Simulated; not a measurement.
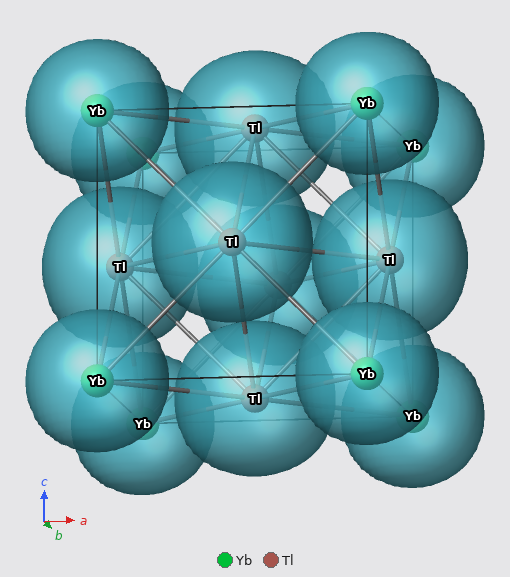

Figure 1: YbTl$_{3}$. Isosurface of the valence charge density (pseudo) at 0.2 e/Å³ (cyan), seen at an oblique angle. Sticks mark near contacts.

Space group Pm-3m; a generated structure, not necessarily the stable one; changed on purpose from its base cell (volume × 0.91); computed pressure about 4 GPa in this cell; computed without spin polarisation; no Hubbard U on the f states and no spin–orbit coupling.

Method: DFT PBE, scalar-relativistic, plane waves, PAW.

In a PAW calculation such maps are meaningful between the atoms, not at the nuclei.

Question: What does this surface tell about the bonding?

Answer: At this value the density breaks into separate islands; it holds about 90 % of the electrons treated as valence (semicore included). It bridges none of the near contacts. It is pinched off along the shortest Yb–Tl (3.32 Å) and Tl–Tl (3.32 Å) contacts. On the grid the lowest density along these lines, outside the cores, is 0.12 e/Å³ (Yb–Tl, 3.32 Å) and 0.15 e/Å³ (Tl–Tl, 3.32 Å).

Question: Does the calculation make it a metal, or give it a gap?

Answer: It has no gap at the Fermi level in this calculation.

Time and hardware: the PBE single point behind this (4 atoms in its input) needed 10 s on one thread of Arm Neoverse V1, with a peak memory of 0.41 GiB. Launch command: `dft run input.yaml --threads 1 --pin off --max-ram 2560MiB --backend cpu --events-out ev --progress --plain --runs-dir out`. The host was shared, so the time is rough. The program was a development build.
